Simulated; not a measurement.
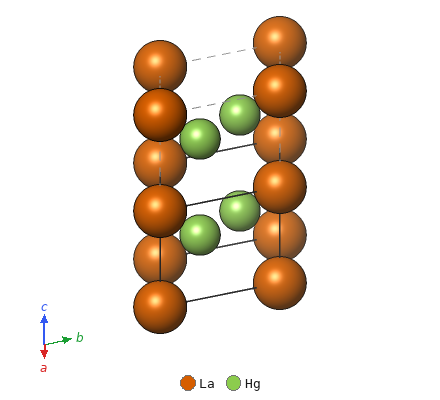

The structure, seen along [201]; the drawing may span several cells.

Given this structure, the end point of a relaxation with DFT, PAW plane waves, r2scan, spin-orbit; the starting structure was generated, so it need not be a known form of this composition, written in its standard cell:

```cif
data_structure
_symmetry_space_group_name_H-M 'P 1'
_symmetry_Int_Tables_number 1
_cell_length_a 4.9711
_cell_length_b 4.9711
_cell_length_c 3.6854
_cell_angle_alpha 90.000
_cell_angle_beta 90.000
_cell_angle_gamma 120.000
_cell_volume 78.87
loop_
_atom_site_label
_atom_site_type_symbol
_atom_site_fract_x
_atom_site_fract_y
_atom_site_fract_z
_atom_site_occupancy
La1 La 0.00000 0.00000 0.00000 1
Hg1 Hg 0.33333 0.66667 0.50000 1
Hg2 Hg 0.66667 0.33333 0.50000 1
```

### Predict the [201] zone-axis pattern (300 kV, kinematic, B = 0.5 Å²).

The spots form a centred rectangular net whose two shortest vectors correspond to d = 4.31 Å and 1.69 Å, 78.7° apart. They are 0 1 0 (weak) and -1 1 2 (itself too weak to see). The pattern has symmetry 2mm. Reflections such as 0 2 0, 1 -1 -2, 1 0 -2 are allowed by the space group alone, but for these atoms absent or too weak to see.

Strongest reflections with d > 0.80 Å, one of each family (|F|² from tabulated Gaussian fits of the electron scattering factors, times a small damping for the curvature of the Ewald sphere):

| hkl | d (Å) | I (strongest = 100) |
| --- | --- | --- |
| 1 1 -2 | 1.480 | 100 |
| 0 3 0 | 1.435 | 93 |
| 2 -1 -4 | 0.864 | 23 |
| 1 4 -2 | 0.837 | 20 |
| 0 1 0 | 4.305 | 2 |

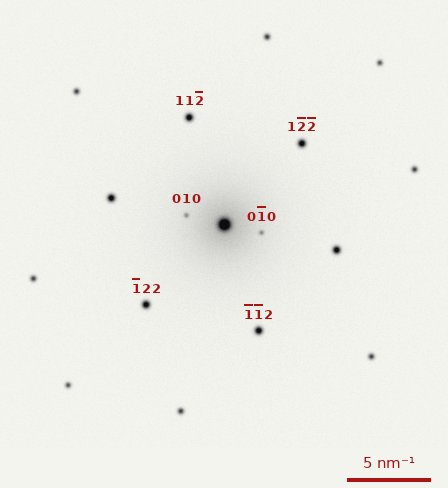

Calculated pattern, seen from the source side with [201] pointing towards the source.

Run time: the run behind this (3 atoms in its input) took 3.6 min on 2 threads (processor not recorded). Launch command: `dft run input.yaml --threads 2 --pin off --max-ram 2560MiB --backend cpu --events-out ev --progress --plain --runs-dir out`. The program was a development build.
